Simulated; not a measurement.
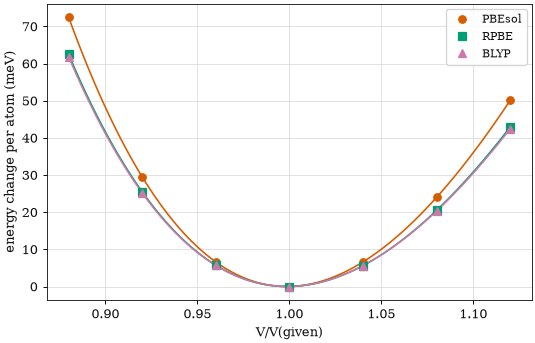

The picture above shows the energy change per atom against V/V(given), with one curve for each functional, for Se (space group Fd-3m).

Method: plane-wave DFT, scalar-relativistic PAW made under PBE with cores redone for the functional, no dispersion; the given relaxed cell is scaled uniformly, energy at zero smearing counts from the unscaled cell, pressure at the given Fermi-Dirac smearing is positive in compression. All runs: no spin polarisation.

wave cutoff 420 eV; smearing width 0.1 eV; k mesh 10×10×10.

V(given) differs: PBEsol 30.14 Å³/atom, RPBE 32.98 Å³/atom, BLYP 34.22 Å³/atom.

### Order the curves by fitted bulk modulus, smallest first.

BLYP 32.9, RPBE 34.6, PBEsol 44.0 GPa.

Time and hardware: 21 timed runs behind this (inputs of 2 atoms) needed 1.2 to 2.7 s of wall time each (median 1.8 s), on 2 threads of Arm Neoverse V1 or Arm Neoverse V2. The hosts were shared, so the times are rough. The program was a development build.
